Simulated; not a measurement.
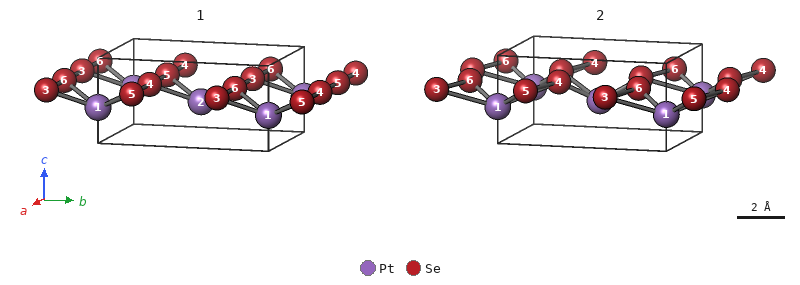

Two geometries of solid PtSe2 (a generated structure, set up in Pba2) (coarse preliminary run), drawn at one scale. One is the start of a relaxation, the other its converged end. A ball-and-stick model of the cell of the calculation, seen slightly off an axis.

These are results of DFT PBE, scalar-relativistic, plane waves, PAW, not measurements. Settings: plane-wave cutoff 420 eV; k-point mesh 4 × 4 × 4; occupations gaussian; smearing width 0.1 eV; no spin polarisation; cell and atoms relaxed; force threshold 0.04 eV/Å; at most 70 steps.

### Which one is relaxed?

Structure 1 is the relaxed one. After 9 accepted moves (10 points after the start) the energy has fallen by 852 meV per atom. The largest force component goes from 7.4 to 0.03 eV/Å. Pressure: 23.91 GPa at the start and 0.00 GPa at the end. At 1 point the geometry stayed and the basis and grid were re-selected for the new cell (energy shift of 0.1 meV per atom at most each time). The largest moves relative to the cell, 0.48 Å, are those of Se3, Se4, Se5 and Se6. Se3 goes along [−3 2 0]. Pt stays in place. The drawn cell changes as follows: a 5.425 → 5.385 Å (−0.7 %), b 7.479 → 7.565 Å (+1.1 %), c 3.790 → 3.680 Å (−2.9 %); the volume changes by −2.5 %. Some distances before and after: Pt1–Se3 2.930 → 2.479 Å, Pt1–Se5 2.045 → 2.480 Å, Se3–Se6 2.797 → 2.692 Å. Bond angles that change, for instance: Se3–Se6–Se3 151.8° → 179.8°, Pt1–Se6–Se3 72.6° → 57.1°, Se3–Pt2–Se4 127.7° → 138.8°. The space group (tolerance 0.01 Å) goes from Pba2 (No. 32) to Cmm2 (No. 35).

Limits of the set-up: the k-point mesh is coarse for a cell with partly filled bands; layers or molecules are held without a dispersion correction, so any spacing between them is unreliable.

Time and hardware: the PBE cell relaxation behind this (6 atoms in its input) took 5.2 min (wall time) on one thread of Arm Neoverse V1, with a peak memory of 0.47 GiB. The command was `dft run input.yaml --threads 1 --pin off --max-ram 2560MiB --backend cpu --events-out ev --progress --plain --runs-dir out`. The host was shared, so the time is rough. The program was a development build.
